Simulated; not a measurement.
Input file:

```
crystal:
  lattice:
    - [-1.60842, 1.60842, 1.87318]
    - [1.60842, -1.60842, 1.87318]
    - [1.60842, 1.60842, -1.87318]
  atoms:
    - { symbol: Ge, position: [0.5, 0.5, 0.0] }
hamiltonian:
  xc: rpbe
  pseudopotentials: { kind: paw }
  dispersion: d4
kpoints:
  mp_grid: { grid: [12, 12, 12] }
scf:
  occupations: { method: fermi_dirac, width: 0.05 }
output:
  forces: true
  stress: true
  eigenvalues: true
  write_density: true
  write_potential: true
  elf: true
  volumetric_format: npy
relax:
  f_tol: 0.01
  max_steps: 40
  cell: { stress_tol: 0.05 }
```

Launched as:

```sh
dft run input.yaml --threads 2 --pin off --max-ram 5632MiB --backend cpu --events-out ev --progress --plain --runs-dir out
```

Below, planes, directions and counts refer to the conventional cell (a = 3.30 Å, b = 3.30 Å, c = 3.30 Å, α = 90.00°, β = 90.00°, γ = 90.00°).

The fields are those of the run's last geometry, not of the input's.

Space group Im-3m (the run itself found I4/mmm); a generated structure, not necessarily the stable one.

All numbers below come from Kohn-Sham DFT of a periodic cell, RPBE with D4, built-in PAW.

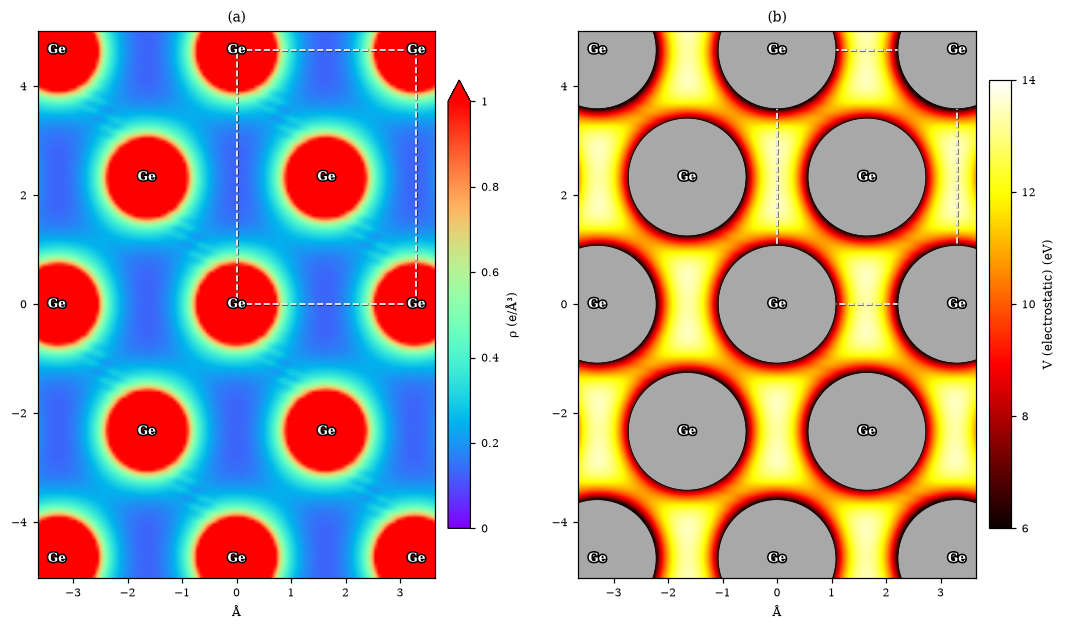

Ge. (a) valence electron density; (b) electrostatic potential energy of an electron on the (11̄0) plane of the conventional cell. Grey discs cover the atomic cores in the potential map.

Core electrons are frozen (PAW), and the valence fields are smoothed inside the atomic spheres.

### Interpret the plot.

Atoms in the plane: Ge.
Ge–Ge (2.86 Å): ρ at the midpoint is about 0.24 e/Å³.
Between the atoms the lowest density in this plane is 0.13 e/Å³.
Outside the cores the potential energy rises away from the atoms and is highest about 1.7 Å from the nearest atoms; its zero is arbitrary.

### Metal or insulator at this level of theory?

It is gapless in this calculation (a metal or semimetal).

The RPBE+D4 cell relaxation behind this took 17 s (wall time) on 2 threads of Arm Neoverse V2, with a peak memory of 0.32 GiB. The host was shared with other jobs. The program was a development build.
